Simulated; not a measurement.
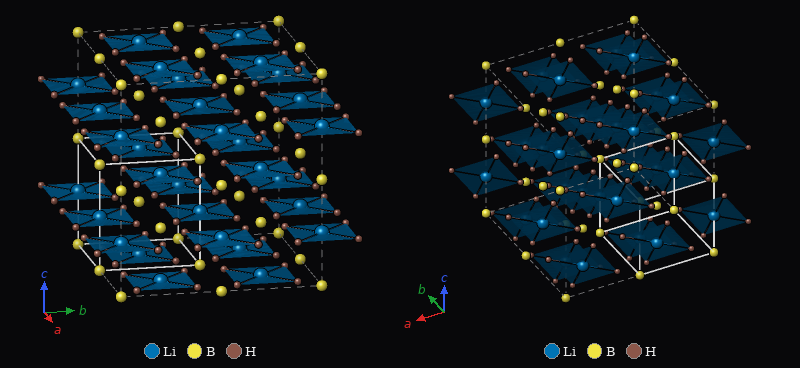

Polyhedra are drawn about Li (bonds: H–Li below 2.2 Å); other atoms are plain spheres. Two views of the same piece.

LiBH4 (space group I4/mmm, No. 139): the input geometry of an electronic-structure calculation (not necessarily at equilibrium); the starting structure was generated, so it need not be a known form of this composition.

Sharing among the drawn polyhedra:

```tsv
site	polyhedron	corner-sharing neighbours	edge-sharing	face-sharing	bond (Å)
Li	LiH4 square	0	0	0	1.95
```

The squares are isolated from each other. Their corner atoms also have B as close neighbours (those links are not drawn).

Cost: the PBE single point behind this (6 atoms in its input) needed 66 s (wall time) on one thread of Arm Neoverse V2, with a peak memory of 0.42 GiB. The host was shared with other jobs. The program was a development build.
